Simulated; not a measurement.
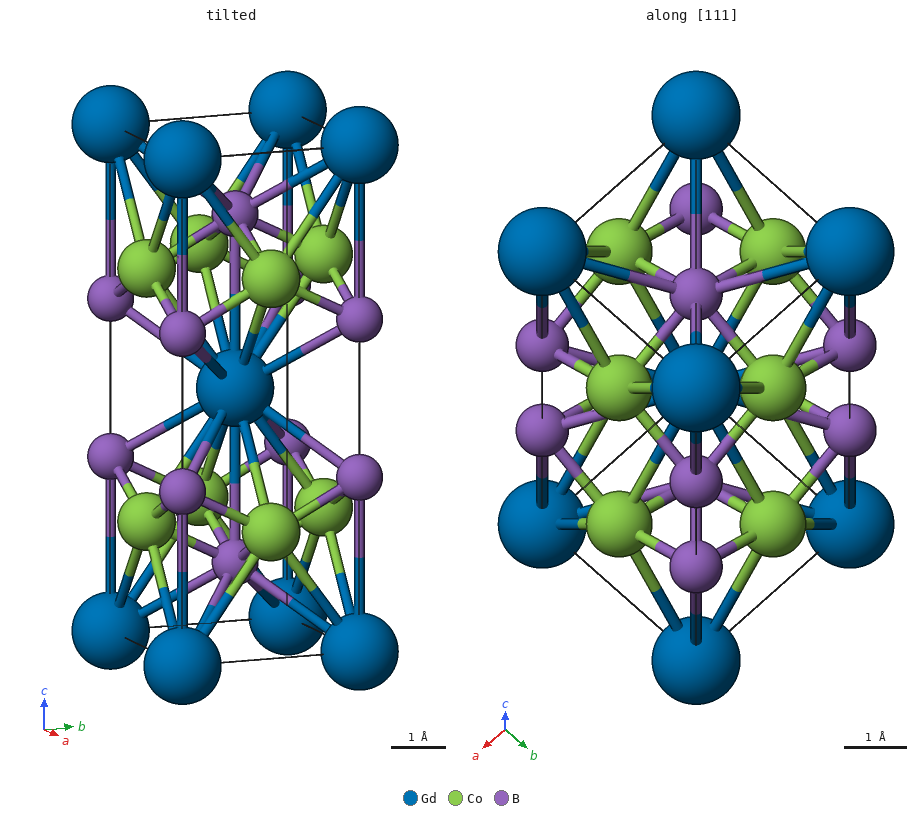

The figure gives a ball-and-stick picture of the atoms, viewed slightly off an axis and along [111]. One conventional unit cell is framed, with atoms on its boundary repeated.

Describe the crystal.

- The solid is GdCo$_{2}$B$_{2}$.
- It is body-centred tetragonal, space group I4/mmm (No. 139).
- The prototype is ThCr₂Si₂ type.
- Cell content 2 Gd, 4 Co, 4 B; Z = 2.
- Gd is linked to ten B and eight Co (about 2.9 to 3.3 Å to B, 3.0 Å to Co). Each B has five Gd and four Co (about 2.9 to 3.3 Å to Gd, 2.0 Å to Co). Some metal-metal contacts may not be counted.
- The bonds build a three-dimensional framework.

The structure comes from a structure type known for this compound. Earlier steps of the study may have refined or changed the cell and positions. It was run through an electronic-structure code as a DFT input.

Timing: the PBE+U single point with spin-orbit coupling behind this (5 atoms in its input) took 75 s (wall time) on 4 threads of Arm Neoverse V2, with a peak memory of 1.8 GiB. The host was shared, so the time is rough. The program was a development build.
